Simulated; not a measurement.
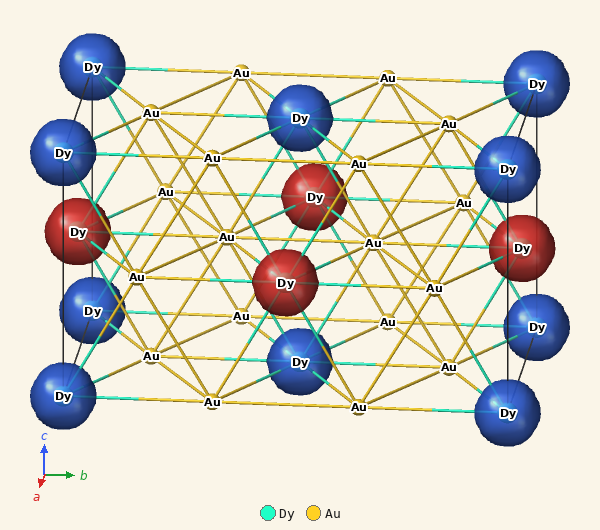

Figure. DyAu$_{2}$. Isosurfaces of the magnetisation density (up minus down) at +0.8 (blue) and −0.8 e/Å³ (red), seen at an oblique angle. Sticks mark near contacts.

Space group I4/mmm (the run itself found Cmmm); started from the MoSi2 prototype; computed pressure about −4 GPa in this cell; the SCF solution may not be the lowest one; Hubbard U of 7 eV on Dy f only; spin-polarised.

Level of theory: DFT LDA+U, scalar-relativistic, plane waves, PAW.

Core electrons are frozen (PAW), and the valence fields are smoothed inside the atomic spheres.

```yaml
crystal:
  lattice:
    - [3.67246, -3.67246, 0.00000]
    - [0.00000, 0.00000, -8.98850]
    - [3.67246, 3.67246, 0.00000]
  atoms:
    - { symbol: Dy, position: [0.50000, 0.50000, 0.00000] }
    - { symbol: Dy, position: [0.00000, 0.00000, 0.00000] }
    - { symbol: Au, position: [0.00000, 0.66470, 0.00000] }
    - { symbol: Au, position: [0.50000, 0.16470, 0.00000] }
    - { symbol: Au, position: [0.50000, 0.83530, 0.00000] }
    - { symbol: Au, position: [0.00000, 0.33530, 0.00000] }
    - { symbol: Dy, position: [0.00000, 0.50000, 0.50000] }
    - { symbol: Dy, position: [0.50000, 0.00000, 0.50000] }
    - { symbol: Au, position: [0.50000, 0.66470, 0.50000] }
    - { symbol: Au, position: [0.00000, 0.16470, 0.50000] }
    - { symbol: Au, position: [0.00000, 0.83530, 0.50000] }
    - { symbol: Au, position: [0.50000, 0.33530, 0.50000] }
```

> Describe the spin distribution.

The largest spin moments sit on Dy: +5.1 μB (×2) and −5.1 μB (×2) in one cell of 12 atoms: antiferromagnetic in this solution, which needn't be the ground state, with every nearest magnetic neighbour opposed. The cell of the calculation (6 atoms) carries 0.0 μB of net spin moment.

Cost: the LDA+U single point behind this (6 atoms in its input) took 1.8 min of wall time on 4 threads of Arm Neoverse V1, with a peak memory of 2.5 GiB. Command: `dft run input.yaml --threads 4 --pin off --max-ram 9216MiB --backend cpu --events-out ev --progress --plain --runs-dir out`. The host was shared, so the time is rough. The program was a development build.
